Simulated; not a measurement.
System: Sn, space group P6/mmm (No. 191).

Starting cell:
```
Sn
1.0
     5.44842    0.00000    0.00000
    -2.72421    4.71847    0.00000
     0.00000    0.00000    3.32432
Sn
3
Cartesian
  0.0000 0.0000 0.0000
  0.0000 3.1456 1.6622
  2.7242 1.5728 1.6622
```

Input of one of the runs behind the figure:
```
crystal:
  lattice:
    - [5.374784148, 0.0, 0.0]
    - [-2.687392074, 4.654699612, 0.0]
    - [0.0, 0.0, 3.2793948044]
  atoms:
    - { symbol: Sn, position: [0.0, 0.0, 0.0] }
    - { symbol: Sn, position: [0.3333333333, 0.6666666667, 0.5] }
    - { symbol: Sn, position: [0.6666666667, 0.3333333333, 0.5] }
hamiltonian:
  xc: revpbe
  pseudopotentials:
    kind: paw
    paw:
      Sn: "pseudopotentials/Sn.paw"
basis:
  ecutwfc: 420
  fft_grid_basis: typed
kpoints:
  mp_grid: { grid: [8, 8, 11], shift: [0, 0, 0] }
magnetization:
  spin_polarized: false
scf:
  occupations: { method: fermi_dirac, width: 0.1 }
  lower_state_search: "off"
output:
  stress: true
```

Computed with an electronic-structure code: plane-wave DFT, scalar-relativistic PAW made under PBE with cores redone for the functional, no dispersion; the given relaxed cell is scaled uniformly, energy at zero smearing counts from the unscaled cell, pressure at the given Fermi-Dirac smearing is positive in compression. Level: revPBE, no spin polarisation.

| setting | value |
| --- | --- |
| wave cutoff | 420 eV |
| smearing width | 0.1 eV |
| k mesh | 8×8×11 |

V(given) is 28.49 Å³/atom.

What does the calculation give for the energy change per atom and pressure against V/V(given)? The V/V(given) takes the values 0.88, 0.92, 0.96, 1.00, 1.04, 1.08, 1.12.

A third-order Birch–Murnaghan fit gives V0 = 28.74 Å³/atom, B0 = 42.7 GPa and B′ = 4.6. The energy change per atom is 80.09 meV at V/V(given) 0.88 and 38.00 meV at 1.12; the lowest computed point is at V/V(given) 1.00 (0.00 meV). The pressure falls from 7.95 GPa at V/V(given) 0.88 to −3.54 GPa at 1.12, and changes sign near 1.01.

| V/V(given) | energy change per atom (meV) | pressure (GPa) |
| --- | --- | --- |
| 0.88 | 80.09 | 7.95 |
| 0.92 | 34.90 | 4.83 |
| 0.96 | 9.53 | 2.34 |
| 1.00 | 0.00 | 0.35 |
| 1.04 | 3.15 | −1.24 |
| 1.08 | 16.49 | −2.52 |
| 1.12 | 38.00 | −3.54 |

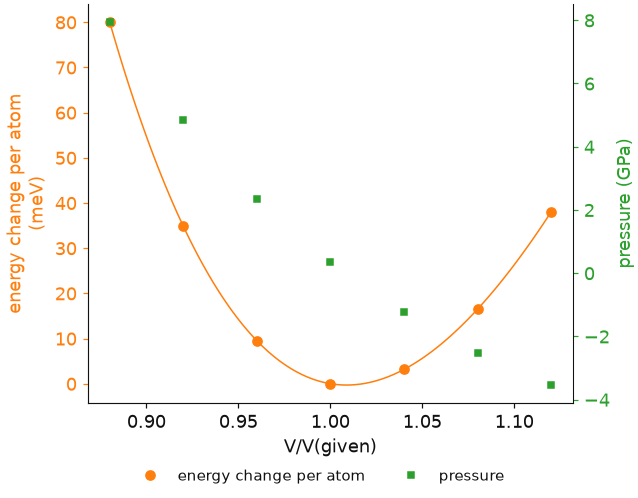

Timing: 7 timed runs behind this (revPBE equation of state; inputs of 3 atoms) needed 3.4 to 4.2 s of wall time each (median 3.7 s), on 2 threads of Intel Xeon Platinum 8259CL (Skylake/Cascade Lake). The hosts were shared with other jobs. The program was a development build.
